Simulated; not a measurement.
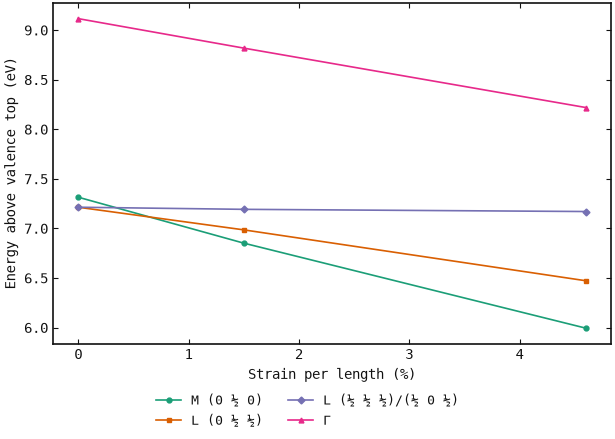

Lowest conduction level at each named k point, counted from the valence-band top at Γ.

System: wurtzite BN, space group P6_3mc, 4 atoms in the cell, relaxed with r2SCAN; unstrained, a = 2.544 Å, c = 4.208 Å (hexagonal axes). The cell is strained along x with the other two lengths held, and the atoms are relaxed again with r2SCAN. Points keep the names of the unstrained cell; those that the strain makes unlike carry their reduced coordinates. r2SCAN, built-in PAW set, no spin polarisation, no spin-orbit coupling, 12×12×6 k mesh, 500 eV cutoff, fixed occupations.

Q: How does the strain split the L points of the conduction band?

A: Unstrained, the L points are equivalent. At +4.6 % the lowest conduction level is 6.47 eV at L (0 ½ ½) and 7.17 eV at L (½ ½ ½)/(½ 0 ½) above the valence top, a splitting of 0.70 eV, or 152 meV for each 1 % of strain on average.

The values:
| strain | M (0 ½ 0) (eV) | L (0 ½ ½) (eV) | L (½ ½ ½)/(½ 0 ½) (eV) | Γ (eV) |
| --- | --- | --- | --- | --- |
| 0 % | 7.31 | 7.21 | 7.21 | 9.12 |
| +1.5 % | 6.85 | 6.99 | 7.19 | 8.82 |
| +4.6 % | 5.99 | 6.47 | 7.17 | 8.22 |

The smallest gap over all k points computed is 5.75, 5.75 and 5.76 eV in turn; it lies up to 1.46 eV under the lowest value plotted. The strain splits the twofold valence top at Γ, and levels count from its highest part. The PAW data sets were made with another functional. LDA, GGA and most meta-GGA functionals understate gaps. The usual form of BN is layered hexagonal.

Run times: 3 timed runs behind this (r2SCAN single point; inputs of 4 atoms) needed 4.7 to 10 s of wall time each, on 4 threads of Intel Xeon at 2.5 GHz (Skylake/Cascade Lake), where recorded. Launch command of the longest: `dft run input.yaml --threads 4 --pin off --max-ram 4608MiB --backend cpu --events-out ev --progress --plain --runs-dir out`. Some hosts were shared, and the program was a development build.
